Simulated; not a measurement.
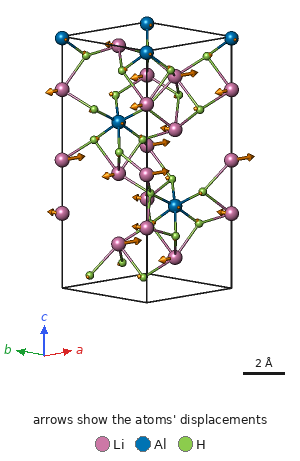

Normal modes of a crystal of Li₃AlH₆ (a generated structure), space group R3 (No. 146), at the zone centre. The optical levels lie at 209, 262 (×2), 313, 324 (×2), 339, 379 (×2), 599 (×2), 663, 743 (×2), 802, 868 (×3), 1039 (×2), 1068, 1236 (×2), 1360, 1378 (×2), 1559 cm⁻¹. One mode is drawn. The orange arrows are the displacements of the atoms (eigenvector over the root of the mass), of arbitrary overall length and sign. The picture is a ball-and-stick view of the conventional cell (3 times the calculation's cell), seen from a free direction. Lengths and directions refer to the drawn axes.

Level of theory: DFT PBE, scalar-relativistic, plane waves, PAW. Settings: plane-wave cutoff 420 eV; k-point mesh 6 × 6 × 6; occupations fixed; no spin polarisation.

Frequencies are those without the non-analytic (LO–TO) term.

Q: Which of these frequencies is the drawn mode's?

A: The level at 324 cm⁻¹. This is the E mode (doubly degenerate; one member of the set is drawn), optical level 4 of 17, counted from below (close levels taken together), infrared- and Raman-active by symmetry. The kinetic energy is shared as Li 96 %, Al 2 %, H 2 %. Its infrared intensity is 0.34 (D/Å)²/amu for the set.

Run time: the PBE phonon run behind this took 7.4 min of wall time on one thread of Arm Neoverse N1, with a peak memory of 0.9 GiB. Launch command: `dft run input.yaml --threads 1 --pin off --max-ram 2048MiB --backend cpu --events-out ev --progress --plain --runs-dir out`. The host was shared with other jobs. The program was a development build.
